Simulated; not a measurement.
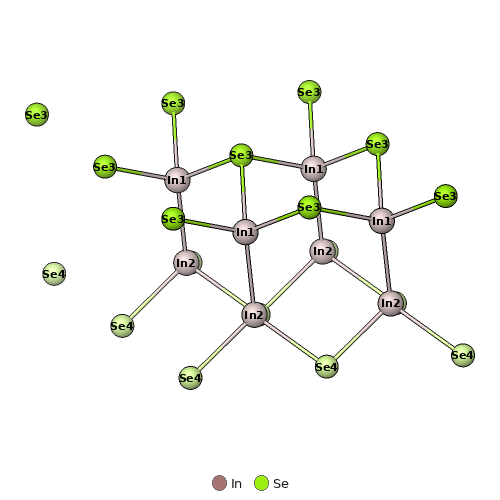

The system is H on a two-dimensional sheet of InSe of the M2X2 type (4 atoms of substrate and one adsorbate in a 1 × 1 cell); the picture shows it without the atoms that are moved over the map. 
- H is moved over the surface cell at a fixed height above a rigid substrate; the origin of the map has the adsorbate above Se3; the height is held at 2.20 Å.
- Places are given modulo a cell vector. The map is drawn in real space over the plane of the surface.
- Grid: 9 × 9 points; 19 points were computed and 62 follow by symmetry.
- Energies are in meV, from the lowest grid point.
- With one adsorbate in each 1 × 1 cell, its nearest image is 4.0 Å away, so neighbouring adsorbates interact. At a fixed height the lowest place need not be the adsorption site.
- Computed with DFT PBE+D3(BJ), scalar-relativistic, plane waves, PAW. Settings: cutoff 420 eV, k-mesh 9×9×1, gaussian smearing 0.05 eV, spin-polarised.

Range: position of H5 along the first surface vector from 0.000 to 0.889; position of H5 along the second surface vector from 0.000 to 0.889.

Question: What landscape does the calculation give?

Answer: The lowest grid point is at the top site over a surface Se atom, (0/9, 0/9) of the cell vectors. Higher local minima lie near a threefold hollow, (3/9, 6/9) of the cell vectors (4.9 meV above the lowest at that grid point); a threefold hollow over a second-layer In atom, (6/9, 3/9) of the cell vectors (7.9 meV above the lowest at that grid point). The highest grid point, (3/9, 1/9) of the cell vectors [nearest 1 Se at 2.50 Å], lies 14.1 meV above the lowest. On the interpolated surface the easiest way out of the lowest well to the well at a threefold hollow, (3/9, 6/9) of the cell vectors passes a barrier of about 11 meV. At the lowest point the adsorbate has 1 Se at 2.20 Å as nearest neighbours, at the highest 1 Se at 2.50 Å.

| second ↓, first → | 0/9 | 1/9 | 2/9 | 3/9 | 4/9 | 5/9 | 6/9 | 7/9 | 8/9 |
| --- | --- | --- | --- | --- | --- | --- | --- | --- | --- |
| 8/9 | 2.9 | 6.6 | 10.8 | 10.5 | 9.0 | 10.5 | 10.8 | 6.6 | 2.9 |
| 7/9 | 9.7 | 10.8 | 9.5 | 6.7 | 6.7 | 9.5 | 10.8 | 9.7 | 9.0 |
| 6/9 | 13.2 | 10.5 | 6.7 | 4.9 | 6.7 | 10.5 | 13.2 | 14.1 | 14.1 |
| 5/9 | 11.7 | 9.0 | 6.7 | 6.7 | 9.0 | 11.7 | 13.1 | 13.4 | 13.1 |
| 4/9 | 11.7 | 10.5 | 9.5 | 10.5 | 11.7 | 11.2 | 9.9 | 9.9 | 11.2 |
| 3/9 | 13.2 | 10.8 | 10.8 | 13.2 | 13.1 | 9.9 | 7.9 | 9.9 | 13.1 |
| 2/9 | 9.7 | 6.6 | 9.7 | 14.1 | 13.4 | 9.9 | 9.9 | 13.4 | 14.1 |
| 1/9 | 2.9 | 2.9 | 9.0 | 14.1 | 13.1 | 11.2 | 13.1 | 14.1 | 9.0 |
| 0/9 | 0.0 | 2.9 | 9.7 | 13.2 | 11.7 | 11.7 | 13.2 | 9.7 | 2.9 |

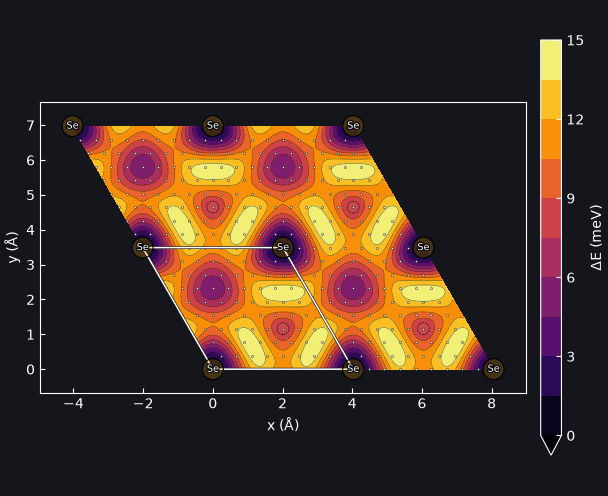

The picture shows filled contours, dots at the grid points, labelled circles for the atoms of the top layer and small ones for the second layer, the outline of one cell of the 2 × 2 shown. Between grid points the surface is interpolated.

Each point was launched as `dft run input.yaml --threads 1 --pin off --max-ram 3072MiB --backend cpu --events-out ev --progress --plain --runs-dir out`. The whole map (19 points run) took 33 min on 1 thread of Arm Neoverse V2, with other jobs on the host.

PAW datasets: the set soft_1.
